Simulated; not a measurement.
AlAs (space group P6_3/mmc, No. 194): coordinates from a relaxation with DFT, r2SCAN, plane waves, PAW; the starting structure was generated, so it need not be a known form of this composition.

```xyz
4
Lattice="3.7580 0.0000 0.0000 -1.8790 3.2545 0.0000 0.0000 0.0000 5.9069" Properties=species:S:1:pos:R:3 pbc="T T T"
Al    0.0000    0.0000    0.0000
Al    0.0000    0.0000    2.9534
As    0.0000    2.1697    1.4767
As    1.8790    1.0848    4.4302
```

Describe the stacking along c, with columns A (0, 0), B (1/3, 2/3), C (2/3, 1/3) of the hexagonal mesh.

Al(A) – As(B) – Al(A) – As(C) (four layers in 5.91 Å).

As layers alone: BC, the hexagonal close-packed type.

Al: two octahedral sites (per hexagonal cell).

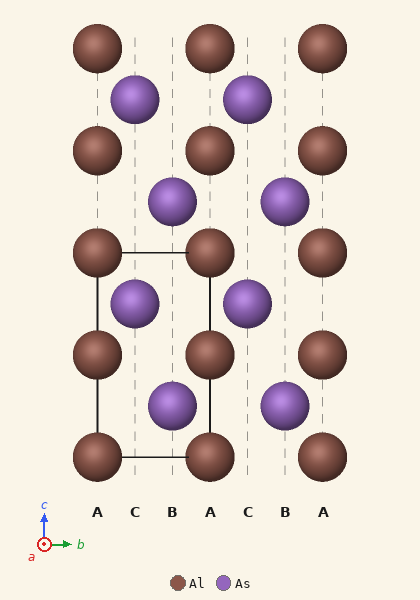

The picture looks along a close-packed row of the hexagonal mesh; c points upwards. The dashed lines mark the three columns A (0, 0), B (1/3, 2/3) and C (2/3, 1/3). The sequence starts with the first layer at or above the cell's origin.

Timing: the r2SCAN relaxation behind this (4 atoms in its input) needed 20 s (wall time) on 2 threads (processor not recorded). Launch command: `dft run input.yaml --threads 2 --pin off --max-ram 2211MiB --backend cpu --events-out ev --progress --plain --runs-dir out`. The program was a development build.
